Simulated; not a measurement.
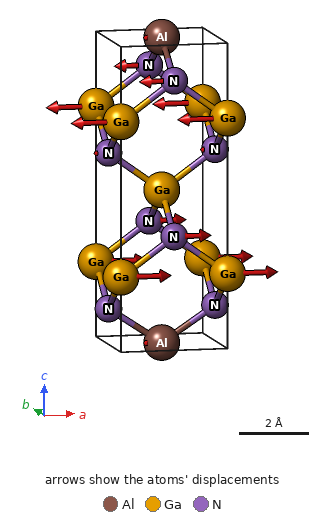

The lowest optical mode of crystalline AlGa3N4 (a generated structure), space group P-4m2 (No. 115), at the zone centre. The red arrows give the relative displacements of the atoms. A ball-and-stick model of the cell of the calculation, seen slightly off an axis.

Level of theory: DFT PBE, scalar-relativistic, plane waves, PAW.

Input
```yaml
crystal:
  lattice:
    - [3.1927503377, 0.0, 0.0]
    - [0.0, 3.1927503377, 0.0]
    - [0.0, 0.0, 9.0082970725]
  atoms:
    - { symbol: Al, position: [0.5, 0.5, 0.0] }
    - { symbol: Ga, position: [0.0, 0.0, 0.7545211095] }
    - { symbol: Ga, position: [0.0, 0.0, 0.2454788905] }
    - { symbol: Ga, position: [0.5, 0.5, 0.5] }
    - { symbol: "N", position: [0.5, 0.0, 0.8830066573] }
    - { symbol: "N", position: [0.0, 0.5, 0.1169933427] }
    - { symbol: "N", position: [0.5, 0.0, 0.3728829668] }
    - { symbol: "N", position: [0.0, 0.5, 0.6271170332] }
basis:
  ecutwfc: 420
kpoints:
  mp_grid: { grid: [8, 8, 4] }
hamiltonian:
  xc: pbe
scf:
  occupations: { method: fixed }
output:
  eigenvalues: true
phonons:
  method: dfpt
  dielectric: true
  rigid_motions: translations
  eigenvectors: true
  qmesh: [2, 2, 1]
  temperatures: { t_max: 1000, t_step: 100 }
  qpath:
    path:
      - [[0.0, 0.0, 0.0], [0.0, 0.5, 0.0], [0.5, 0.5, 0.0], [0.0, 0.0, 0.0], [0.0, 0.0, 0.5], [0.0, 0.5, 0.5], [0.5, 0.5, 0.5], [0.0, 0.0, 0.5]]
      - [[0.0, 0.5, 0.0], [0.0, 0.5, 0.5]]
      - [[0.5, 0.5, 0.0], [0.5, 0.5, 0.5]]
    npoints: 8
```

Launched with:
```bash
dft run input.yaml --threads 1 --pin off --max-ram 2560MiB --backend cpu --events-out ev --progress --plain --runs-dir out
```

Frequencies are those without the non-analytic (LO–TO) term.

Is the structure stable against all modes at this point?

Answer. Yes: this softest mode has a real frequency, and so have all others here. That speaks for this wave vector alone: the rest of the zone isn't judged here. This is the E mode (doubly degenerate; one member of the set is drawn) at 147 cm⁻¹, the lowest optical level, infrared- and Raman-active by symmetry. All motion is along a; it mainly bends the Al–N, Ga–N bonds; the kinetic energy is shared as Ga 91 %, N 9 %.

Timing: the PBE phonon run behind this took 11 min of wall time on one thread of AMD EPYC 9B45 (Zen 5), with a peak memory of 2 GiB. The host was shared, and the program was a development build.
